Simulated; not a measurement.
# Run report: Li$_{2}$HfN$_{2}$, band-structure calculation

Li$_{2}$HfN$_{2}$ (Ibam, 10 atoms in the cell), computed with DFT, r2SCAN+rVV10, plane waves, PAW, no spin polarisation.

The structure was built on a prototype by a generator; it need not be a known phase. The geometry comes from this level: r2scan-rvv10. Figures and captions count atoms from 1; the log counts them from 0 in places.

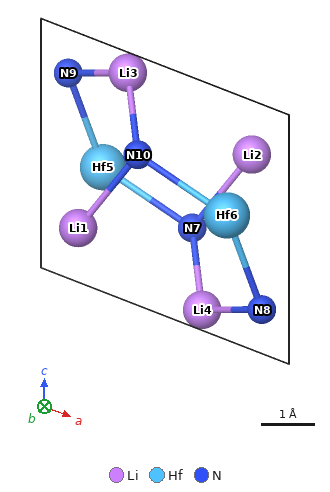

The input geometry (ball-and-stick view of the cell of the calculation, along the b axis; atoms are numbered from 1 in the order of the input).

The input
```yaml
crystal:
  lattice:
    - [-2.717550114, 3.7903036537, 3.0099663269]
    - [2.717550114, -3.7903036537, 3.0099663269]
    - [2.717550114, 3.7903036537, -3.0099663269]
  atoms:
    - { symbol: Li, position: [0.1497291525, 0.0673445991, 0.2170737516] }
    - { symbol: Li, position: [0.8502708475, 0.9326554009, 0.7829262484] }
    - { symbol: Li, position: [0.3502708475, 0.5673445991, -0.0823845534] }
    - { symbol: Li, position: [0.6497291525, 0.4326554009, 1.0823845534] }
    - { symbol: Hf, position: [0.25, 0.75, 0.5] }
    - { symbol: Hf, position: [0.75, 0.25, 0.5] }
    - { symbol: "N", position: [0.6096409323, 0.7860987756, 0.3957397078] }
    - { symbol: "N", position: [0.8903590677, 0.2860987756, 0.1764578433] }
    - { symbol: "N", position: [0.1096409323, 0.7139012244, 0.8235421567] }
    - { symbol: "N", position: [0.3903590677, 0.2139012244, 0.6042602922] }
kpoints:
  mp_grid: { grid: [8, 8, 8] }
  band_path:
    path:
      - [0.0, 0.0, 0.0]
      - [0.5, -0.5, 0.5]
      - [0.3785130183, -0.3785130183, 0.6214869817]
      - [-0.3785130183, 0.3785130183, 0.3785130183]
      - [0.407657732, 0.407657732, -0.407657732]
      - [0.592342268, -0.407657732, 0.407657732]
      - [0.0, 0.5, 0.0]
      - [0.25, 0.25, 0.25]
      - [0.5, 0.0, 0.0]
    npoints: 1
hamiltonian:
  xc: r2scan
  dispersion: rvv10
scf:
  occupations: { method: fermi_dirac, width: 0.03 }
  n_extra_bands: 6
output:
  forces: true
  stress: true
  eigenvalues: true
```

Machine: 4 threads of Arm Neoverse V1, 24 GiB of memory available, shared host.

Command:
```bash
dft run input.yaml --threads 4 --pin off --max-ram 4608MiB --backend cpu --events-out ev --progress --plain --runs-dir out
```

Output
```
scf.n_extra_bands = 6 over 42 filled bands (N_el = 84.0): the run solves 48 bands
Engine: dft, aarch64-unknown-linux-gnu
Pseudopotentials: kind: paw
Pseudopotential: Li, paw, valence charge 3, recommended cutoff 500 eV (meta_gga), Li.paw
Pseudopotential: Hf, paw, valence charge 26, recommended cutoff 500 eV (meta_gga), Hf.paw
Pseudopotential: N, paw, valence charge 5, recommended cutoff 500 eV (meta_gga), N.paw
Functional definition: r2SCAN+rVV10
  parameter k0 = 0.174
  parameter k1 = 0.065
  parameter a1 = 4.9479
  exchange = r2scan_x(k0 = k0, k1 = k1, a1 = a1)
  correlation = r2scan_c + rvv10(11.95, 0.0093)
Crystal: 10 atoms, lattice volume = 124.015 Å³
Basis set: ecut = 500 eV, 3123 PW (Γ), exchange–correlation on 192×192×192 points (64 copies of the dense FFT grid, shifted against one another)
Bands: 48, of which v1, the nominal top of the filled ones, is band 42 counted from 1 (41 counted from 0)
Symmetry: 8 space group operations
Space group: Ibam (ITA 72), of the structure as read, at distance tolerance 5.0e-5 Å
k-points: 95 of 512
Non-local potential: Li, projectors of the file, l = 0: 3, l = 1: 2, l = 2: 1
Non-local potential: Hf, projectors of the file, l = 0: 3, l = 1: 2, l = 2: 2, l = 3: 3
Non-local potential: N, projectors of the file, l = 0: 2, l = 1: 2, l = 2: 1
PAW form: soft (Blöchl's): semilocal exchange-correlation on the pseudo side does not see the compensation charge
rVV10 density: all electrons in the spheres
PAW frozen core: Hf, regenerated for the run's functional (the file was generated under x = pbe(κ = 0.804, μ = 0.2195149727645171), c = pbe(β = 0.06672455060314922))
PAW frozen core: N, regenerated for the run's functional (the file was generated under x = pbe(κ = 0.804, μ = 0.2195149727645171), c = pbe(β = 0.06672455060314922))
PAW one-centre angular grid: Li, 302 points (default); XC on 327 of its mesh's 2665 points in the sphere
PAW one-centre angular grid: Hf, 974 points (default); XC on 160 Gauss nodes
PAW one-centre angular grid: N, 302 points (default); XC on 160 Gauss nodes
Initial density: superposition of atomic densities (neutral atoms: chi_scale 0, normalization atom), corrected by the library's trained network
Initial wavefunctions: pseudopotential atomic-orbital guess
Functional: x = r2scan, c = r2scan + rvv10(b = 11.95, C = 0.0093); τ floored in thin density (d = 2e-4 eV/Å³)
SCF iter   1: F=—  HF=-33829.096466 eV  |F-HF|=—  |Δ(HF+E_count)|=         —  Δρ=8.12e-3  dr2=5.62e-2  dr2_τ=4.33e-1  ethr=1.77e-3  ⟨swp⟩=6.5  Hψ=15855  notcnv=0
preconditioner: auto → Resta (q_TF=auto, 2.557 Å⁻¹)  ε∞=5.7  [insulator: Δε(μ)=2.697 eV  Ē_g=11.894 eV  σ=0.030 eV  W_gap=1.00  n_scr=34 (ndim 8)  ℏωp=25.8 eV  f_vac=0.035  D(μ)=0.00/eV (n_scr^D=0)  ε∞_Penn≈5.7]
SCF iter   2: F=—  HF=-33829.260244 eV  |F-HF|=—  |Δ(HF+E_count)|=   1.64e-1  Δρ=5.12e-3  dr2=2.80e-2  dr2_τ=2.40e-3  ethr=6.69e-5  ⟨swp⟩=2.8  Hψ=9871  notcnv=0  defer=162
SCF iter   3: F=—  HF=-33829.257050 eV  |F-HF|=—  |Δ(HF+E_count)|=   3.19e-3  Δρ=3.24e-3  dr2=7.24e-3  dr2_τ=8.32e-4  ethr=3.33e-5  ⟨swp⟩=2.0  Hψ=7276  notcnv=0  defer=162
SCF iter   4: F=—  HF=-33829.257376 eV  |F-HF|=—  |Δ(HF+E_count)|=   3.26e-4  Δρ=1.17e-3  dr2=2.08e-3  dr2_τ=1.78e-4  ethr=8.62e-6  ⟨swp⟩=2.0  Hψ=7757  notcnv=0  defer=162
SCF iter   5: F=—  HF=-33829.257237 eV  |F-HF|=—  |Δ(HF+E_count)|=   1.39e-4  Δρ=2.35e-4  dr2=5.38e-5  dr2_τ=8.17e-6  ethr=2.48e-6  ⟨swp⟩=2.0  Hψ=7214  notcnv=0  defer=162
SCF iter   6: F=—  HF=-33829.257360 eV  |F-HF|=—  |Δ(HF+E_count)|=   1.23e-4  Δρ=9.17e-5  dr2=1.61e-5  dr2_τ=1.08e-6  ethr=6.40e-8  ⟨swp⟩=2.0  Hψ=6164  notcnv=0  defer=162
SCF iter   7: F=—  HF=-33829.257360 eV  |F-HF|=—  |Δ(HF+E_count)|=   4.19e-7  Δρ=1.65e-5  dr2=4.89e-7  dr2_τ=1.45e-8  ethr=1.92e-8  ⟨swp⟩=2.0  Hψ=7150  notcnv=0  defer=162
SCF iter   8: F=-33829.257360 eV  HF=-33829.257360 eV  |F-HF|=5.09e-9  |Δ(HF+E_count)|=   4.98e-8  Δρ=3.29e-6  dr2=1.59e-8  dr2_τ=1.50e-9  ethr=1.19e-10  ⟨swp⟩=9.3  Hψ=19701  notcnv=0
SCF 1 converged in 8 iterations: F = -33829.257360 eV  dr2 = 1.59e-8
  greatest PAW one-centre occupation: 0.999 electrons in one spin orbital (limit 2), on the Li atom at site 3 (counted from 0), in its partial waves of l = 0
NSCF: frozen V_eff on 9 k-points
SCF converged after 8 iterations
Free energy (F): -33829.257360 eV
Harris-Foulkes:  -33829.257360 eV  (|F-HF|=5.09e-9)
Internal energy: -33829.257360 eV  (E = F + TS)
E sigma→0 (E₀):  -33829.257360 eV
Fermi energy:    9.812928 eV
--- Per-component energies (eV) ---
  E_band       = -698.295145
  E_kinetic    = 1462.444691
  E_local      = -15802.988948  (includes V_loc(G=0)·N_el)
  E_nonlocal   = -2446.738910
  E_hartree    = 7163.331340
  E_xc         = -843.610673
  E_vxc        = -988.259829  (∫ρ·V_xc dr)
  E_paw        = -14508.074436  (= ΣΔE_a)
  E_vpaw       = 2697.521331  (= ΣTr[D̂ρ^β])
  E_aug_tail   = -0.000298  (compensation charges beyond the density's cutoff)
  E_vtau       = 53.067883  (kinetic-family band-sum trace: ∫τ·v_τ [+ j·A + Jᵃ·Aᵃ] dr)
  E_ewald      = -8854.144911
  E_core_change = 0.524785  (= ΣΔE_core)
  E_smearing   = -0.000000  (= −TS)
  E_closure    = 0.000000  (closes the sum)
  Σ components = -33829.257360   (vs F -33829.257360, Δ=0.00e0)
--- Forces (eV/Å), atoms counted from 1 ---
  atom   1  Li    -0.00027522    -0.00222883    -0.00000000
  atom   2  Li     0.00027522     0.00222883    -0.00000000
  atom   3  Li    -0.00027522     0.00222883     0.00000000
  atom   4  Li     0.00027522    -0.00222883     0.00000000
  atom   5  Hf    -0.00000000    -0.00000000     0.00000000
  atom   6  Hf     0.00000000     0.00000000     0.00000000
  atom   7  N     -0.00107918     0.00161028     0.00000000
  atom   8  N     -0.00107918    -0.00161028     0.00000000
  atom   9  N      0.00107918     0.00161028     0.00000000
  atom  10  N      0.00107918    -0.00161028     0.00000000
  max |Σ_I F_I| component: 2.73e-17 eV/Å
--- Stress (GPa, compression-positive) ---
        0.028705       0.000000       0.000000
        0.000000       0.014640      -0.000000
        0.000000      -0.000000       0.017347
  P = ⅓ Tr σ = 0.0202 GPa (0.202 kbar)
--- Band table (eV; the first three rows and the last of 95) ---
  k-point 0: bands = ["-53.5574", "-53.5106", "-36.8718", "-36.8585", "-36.8275", "-36.8249", "-22.0928", "-21.9022", "-21.7940", "-21.7861", "-21.6323", "-21.1695", "-5.3734", "-4.4032", "-4.1026", "-3.7855", "-1.9949", "-1.9896", "-1.9836", "-1.9678", "-1.9396", "-1.9248", "-1.9032", "-1.8689", "-1.8613", "-1.8426", "-1.8390", "-1.8159", "-1.8113", "-1.7621", "5.0150", "5.7576", "5.9772", "6.1325", "6.3251", "6.7305", "7.1113", "7.1331", "7.2953", "7.3577", "7.4457", "8.3799", "11.1830", "11.2275", "12.2953", "12.8296", "14.1670", "14.3408"]
  k-point 1: bands = ["-53.5574", "-53.5106", "-36.8712", "-36.8591", "-36.8269", "-36.8254", "-22.0930", "-21.9029", "-21.7944", "-21.7856", "-21.6322", "-21.1694", "-5.3483", "-4.4133", "-4.1102", "-3.7767", "-1.9949", "-1.9899", "-1.9835", "-1.9678", "-1.9401", "-1.9248", "-1.9032", "-1.8696", "-1.8613", "-1.8426", "-1.8368", "-1.8159", "-1.8112", "-1.7628", "4.9675", "5.7525", "5.9908", "5.9941", "6.4814", "6.5587", "7.0031", "7.2477", "7.3447", "7.3651", "7.5439", "8.2961", "11.1642", "11.3415", "12.4954", "12.6698", "14.1917", "14.2974"]
  k-point 2: bands = ["-53.5574", "-53.5106", "-36.8699", "-36.8604", "-36.8267", "-36.8256", "-22.0934", "-21.9046", "-21.7953", "-21.7844", "-21.6318", "-21.1693", "-5.2841", "-4.4384", "-4.1314", "-3.7557", "-1.9951", "-1.9907", "-1.9832", "-1.9678", "-1.9411", "-1.9246", "-1.9032", "-1.8707", "-1.8612", "-1.8429", "-1.8311", "-1.8159", "-1.8110", "-1.7655", "4.9063", "5.7124", "5.8316", "5.9159", "6.4069", "6.6263", "6.8312", "7.2865", "7.3488", "7.5564", "7.7088", "8.1979", "11.2543", "11.5460", "12.3901", "12.6665", "14.1981", "14.4853"]
  k-point 94: bands = ["-53.5573", "-53.5107", "-36.8659", "-36.8638", "-36.8326", "-36.8206", "-22.0945", "-21.9115", "-21.7989", "-21.7792", "-21.6288", "-21.1687", "-5.0880", "-4.5067", "-4.0890", "-3.7256", "-1.9962", "-1.9929", "-1.9817", "-1.9679", "-1.9450", "-1.9245", "-1.9033", "-1.8725", "-1.8607", "-1.8413", "-1.8159", "-1.8141", "-1.8106", "-1.7585", "4.5151", "4.6987", "5.1296", "5.6625", "6.2498", "6.6424", "7.0112", "7.2879", "7.4775", "8.2983", "8.3779", "8.3800", "11.1506", "11.6702", "11.8086", "14.3691", "14.4725", "14.6850"]
```

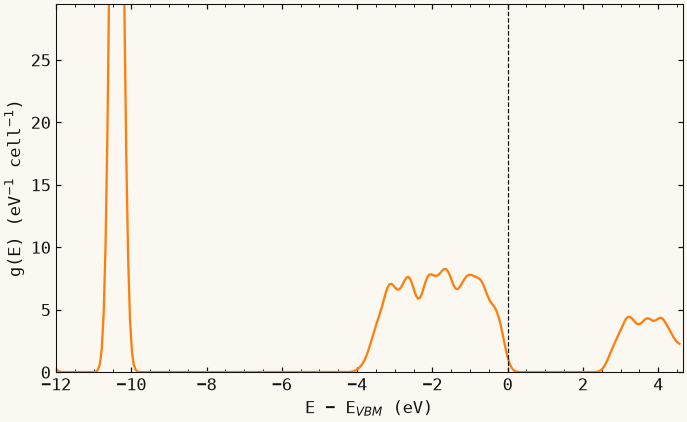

Density of states (the curve is built from the levels of the k mesh with Gaussians 0.3 eV wide, which also blur the band edges), with energies from the valence-band top. There is a gap of 2.64 eV on the k-point mesh. Small ripples come from the finite k-point mesh.

Key numbers

```csv
quantity,value
outcome,converged
space group (tolerance 0.01 Å),Ibam (72)
electrons treated,84
free energy,−33829.2574 eV
Fermi energy,9.813 eV
gap on the k-point mesh,2.64 eV
pressure,0.02 GPa
largest force (length of the vector),0.002 eV/Å
wall time,25 s (CPU time 99 s)
peak memory,1.3 GiB
```

Notes

Spin–orbit coupling is left out, which matters for Hf.
